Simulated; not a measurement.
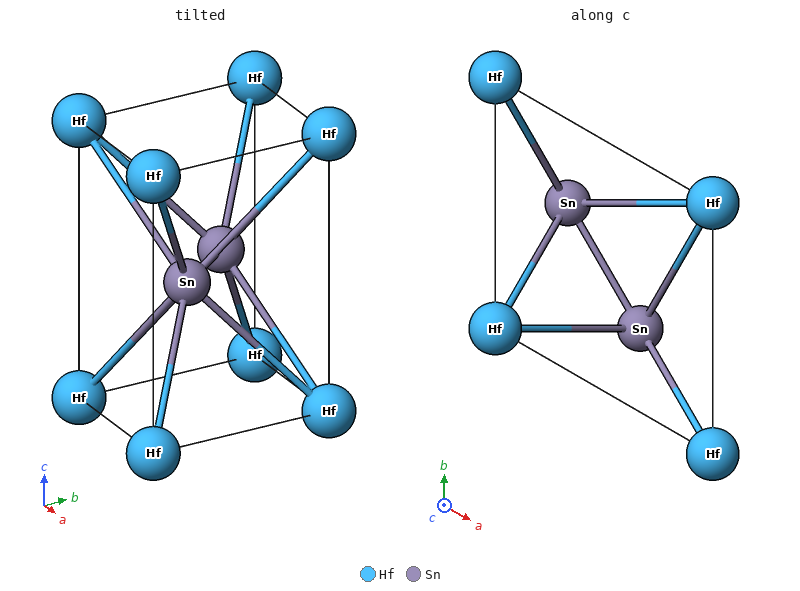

A ball-and-stick rendering, viewed slightly off an axis and along the c axis. The conventional unit cell is drawn as a box. Cell: a = 4.10 Å, b = 4.10 Å, c = 4.54 Å, α = 90.00°, β = 90.00°, γ = 120.00°.

Provenance: a generated cell, made by putting these elements into a known structure type (the compound may or may not exist in this form); not relaxed. A calculation with the program used it as input.

**What structure is drawn here?**

The structure is one of HfSn$_{2}$. The symmetry is that of P6/mmm (No. 191), on a primitive hexagonal lattice. Prototype: AlB₂ type. In the cell are 1 Hf, 2 Sn, which makes 1 formula unit. The coordination shell of Hf holds twelve Sn at about 3.3 Å. The coordination shell of Sn holds six Hf and three Sn (about 3.3 Å to Hf, 2.4 Å to Sn). The bonds build a three-dimensional framework.

The calculation used DFT, PAW plane waves, LDA, spin-orbit, with 420 eV cutoff, k-grid 10×10×8, Fermi-Dirac smearing of 0.12 eV, no moments seeded, so the run stays non-magnetic, spinor wavefunctions.

**What is the band gap, if any?**

No gap: in this calculation bands cross the Fermi level.

**What does a Bader analysis give?**

Hf +0.87 e; Sn -0.43 e.

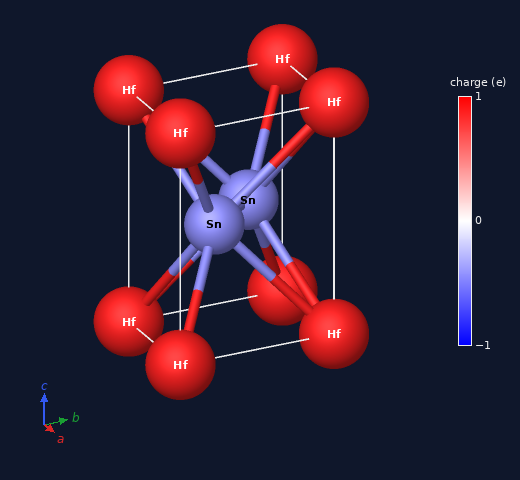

The atoms coloured by those charges. The run's cell of 3 atoms is drawn.

**Is this an equilibrium geometry for the method given?**

No. All forces vanish to within 0.01 eV/Å. The pressure is 25.2 GPa. The stress isn't hydrostatic: its largest component is 42.3 GPa in size.

Cost: the run behind this (3 atoms in its input) needed 36 s (wall time) on 2 threads of Intel Xeon 6975P-C (Granite Rapids). The command was `dft run input.yaml --threads 2 --pin off --max-ram 5120MiB --backend cpu --events-out ev --progress --plain --runs-dir out`. The host was shared, and the program was a development build.
